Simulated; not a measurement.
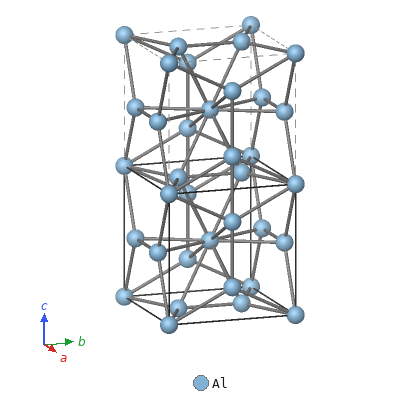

Al, space group Pm-3n (No. 223), a = 5.246 Å, b = 5.246 Å, c = 5.246 Å, α = 90.00°, β = 90.00°, γ = 90.00°. Source: the end point of a relaxation with the program, DFT, BLYP, plane waves (420 eV) with PAW, scalar-relativistic; the starting structure was generated, so it need not be a known form of this composition. Forms under 0.4 % of the area are left out.

Question: Which faces does the BFDH rule predict for this crystal?

Answer: The forms computed, by share of the surface:

```csv
form,faces,d (Å),share of area (%)
{110},12,3.709,100.0
```

The crystal is roughly equant (blocky). Widths along a, b and c stand as 1.00 : 1.00 : 1.00.

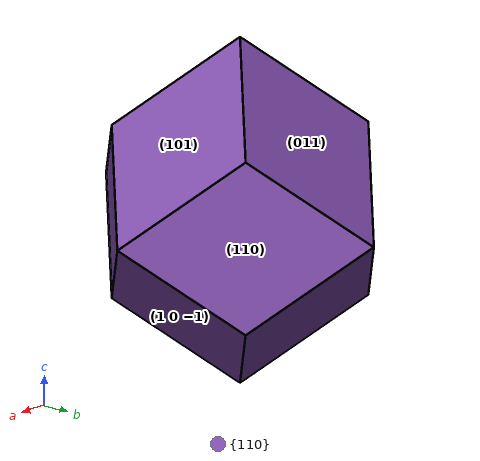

The computed shape, faces indexed. The rule is geometric and ignores bonding and growth conditions.

The BLYP relaxation behind this (8 atoms in its input) needed 2.6 s of wall time on 4 threads of Arm Neoverse V2, with a peak memory of 0.38 GiB. The host was shared, so the time is rough. The program was a development build.
